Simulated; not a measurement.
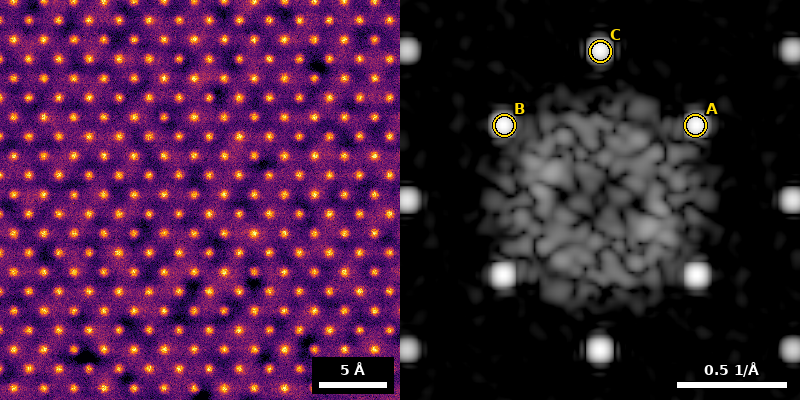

HAADF-like image of a crystal. The image is simulated as a sum over atoms of Z^1.7, blurred by a 0.50 Å probe (no channelling). The probe carries 15 % of its weight in a tail 2.5 times as wide. The display is stretched by a gamma of 0.65; percentages refer to the linear signal. Shot noise and the speckle of an amorphous layer were added.

The right panel is the modulus of the image's Fourier transform on a logarithmic scale.

> Which lattice spacings do the marked spots stand for, and what angle do A and B enclose?

A: 1.8 Å, B: 1.8 Å, C: 1.5 Å; A and B enclose about 104°.

The crystal is ThSi₂ (I4_1/amd, No. 141) along [221]; the spots are (0 -2 4), (2 0 -4) and (2 -2 0). Model: coordinates from a relaxation at fixed volume with DFT r2SCAN, scalar-relativistic, plane waves, PAW.

The r2SCAN fixed-volume relaxation behind this (6 atoms in its input) took 15 s (wall time) on 8 threads (processor not recorded). The program was a development build.
